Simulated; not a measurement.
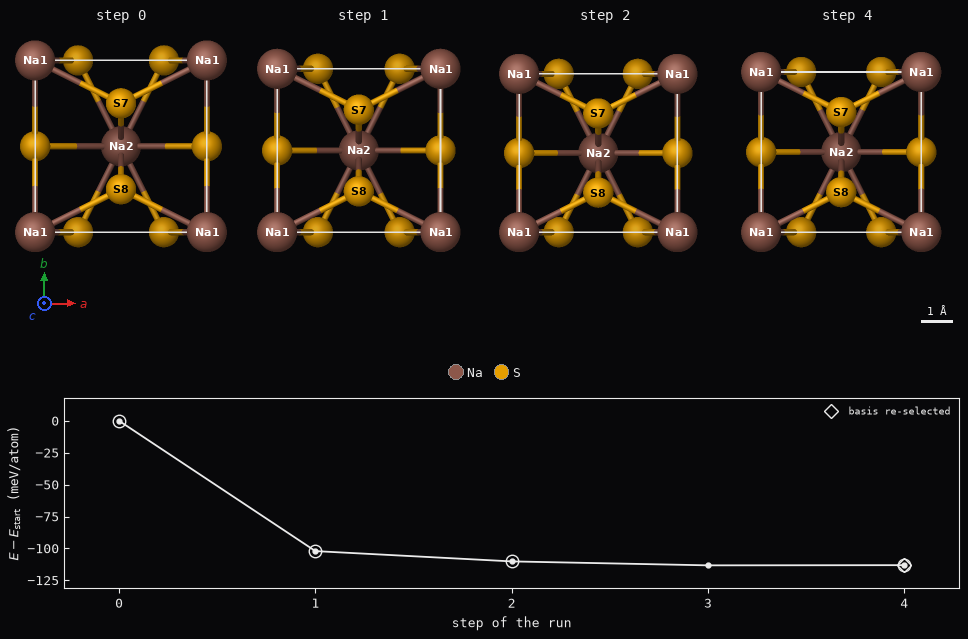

Frames of a relaxation of solid NaS₃ (built on the A15_223 type) (coarse preliminary run), marked on the history of the run. Style: ball-and-stick. Shown: the cell of the calculation, along the c axis.

Case: A15 type (Pm-3n, No. 223).

All numbers below come from DFT PBE, scalar-relativistic, plane waves, PAW.

Input file:
```yaml
crystal:
  lattice:
    - [5.5805667687, 0.0, 0.0]
    - [0.0, 5.5805667687, 0.0]
    - [0.0, 0.0, 5.5805667687]
  atoms:
    - { symbol: Na, position: [0.0, 0.0, 0.0] }
    - { symbol: Na, position: [0.5, 0.5, 0.5] }
    - { symbol: S, position: [0.0, 0.5, 0.25] }
    - { symbol: S, position: [0.0, 0.5, 0.75] }
    - { symbol: S, position: [0.25, 0.0, 0.5] }
    - { symbol: S, position: [0.75, 0.0, 0.5] }
    - { symbol: S, position: [0.5, 0.75, 0.0] }
    - { symbol: S, position: [0.5, 0.25, 0.0] }
basis:
  ecutwfc: 420
kpoints:
  mp_grid: { grid: [4, 4, 4] }
hamiltonian:
  xc: pbe
scf:
  occupations: { method: gaussian, width: 0.1 }
  lower_state_search: "off"
output:
  forces: true
  stress: true
  eigenvalues: true
relax:
  adjacent_minimum: "off"
  f_tol: 0.04
  max_steps: 70
  cell: { stress_tol: 0.4 }
```

Command:
```bash
dft run input.yaml --threads 1 --pin off --max-ram 2560MiB --backend cpu --events-out ev --progress --plain --runs-dir out
```

> Describe the path.

The atoms keep their places relative to the cell (all moves are under 0.005 Å). The volume changes by −18.9 %, with a = b = c 5.581 → 5.205 Å (−6.7 %). Near-neighbour distances that change, for instance: Na1–S3 3.120 → 2.910 Å. The space group stays Pm-3n (No. 223). After 3 accepted moves (4 points after the start) the energy has fallen by 113 meV per atom. All forces vanish by symmetry, so only the cell relaxes. The pressure goes from −7.14 to −0.19 GPa. The SCF was repeated once at an unchanged geometry on a basis and grid sized afresh for the cell, which shifted the energy by 0.2 meV per atom at most. Cost: 17 s on 1 thread of Arm Neoverse V2, on a shared host, peak memory 0.39 GiB. Energy changes below include the shifts from bases selected anew. From step 0 to 1: volume −13.9 %, energy −102 meV per atom. From step 1 to 2: volume −9.0 %, energy −8.1 meV per atom. From step 2 to 4: volume +3.6 %, energy −2.9 meV per atom.
